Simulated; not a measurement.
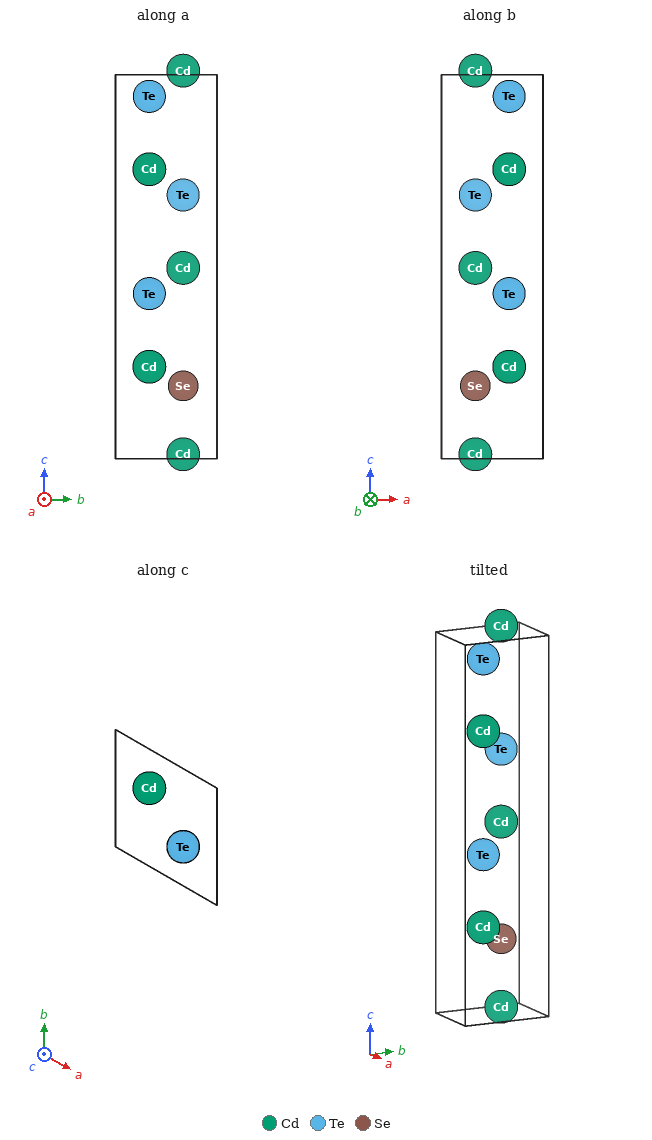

This spheres-only model is shown along the a axis, along the b axis, along the c axis and slightly off an axis. Lines trace the edges of the conventional unit cell.

Lattice parameters: a = 4.605 Å, b = 4.605 Å, c = 15.072 Å, α = 90.00°, β = 90.00°, γ = 120.00°. Put a along x and b in the xy plane.

### Record the structure as a POSCAR file, with free fractional coordinates to two decimals.

```
Cd Te Se
1.0
     4.605    0.000    0.000
    -2.302    3.988    0.000
     0.000    0.000   15.072
Cd Te Se
4 3 1
Direct
  0.6667 0.3333 0.24
  0.6667 0.3333 0.75
  0.3333 0.6667 0.50
  0.3333 0.6667 0.01
  0.6667 0.3333 0.43
  0.6667 0.3333 0.94
  0.3333 0.6667 0.69
  0.3333 0.6667 0.19
```

Origin of the cell: a structure type filled with these elements by a generator (whether the compound takes this form wasn't checked). Earlier steps of the study, as a rule a relaxation of our own, may have changed the cell and positions, so they can lie some per cent off the listed ones. The program was used for an electronic-structure calculation on it.

A run of the PBE single point behind this (8 atoms in its input) took 2 s of wall time on 4 threads of Arm Neoverse V2, with a peak memory of 0.64 GiB. Command: `dft run input.yaml --threads 4 --pin off --max-ram 8192MiB --backend cpu --events-out ev --progress --plain --runs-dir out`. The host was shared, and the program was a development build.
